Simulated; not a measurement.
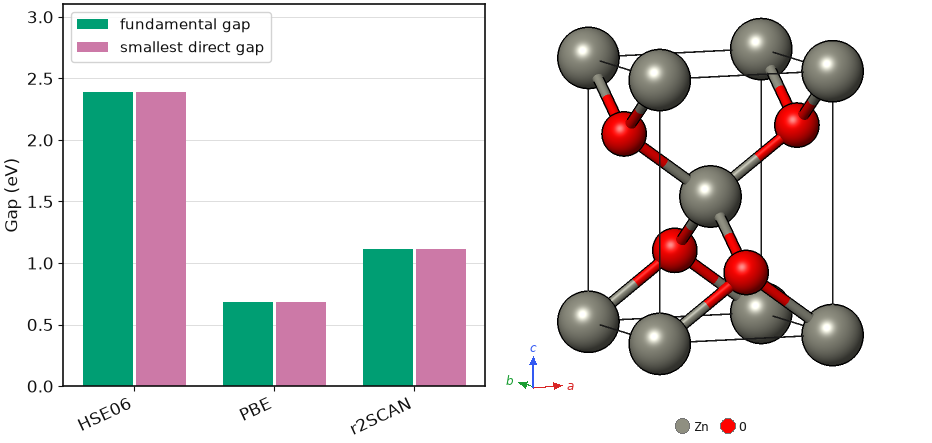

Gaps of ZnO, space group Imm2, 2 atoms in the cell, zincblende type, shear (xy) strain +1.7%, at several levels of theory on one cell (plane waves and PAW; edges over the mesh and the special points).

> How does the gap depend on the level, and does its kind change?

In rising order: PBE 0.68 eV, r2SCAN 1.11 eV and HSE06 2.39 eV. It is direct at every level.

Wall times with 2 atoms in the input: PBE single point, 2.3 s; r2SCAN single point, 4.1 s; HSE06 single point, 23 s. They ran on 4 threads (processor not recorded). This isn't a like-for-like benchmark. The program was a development build.
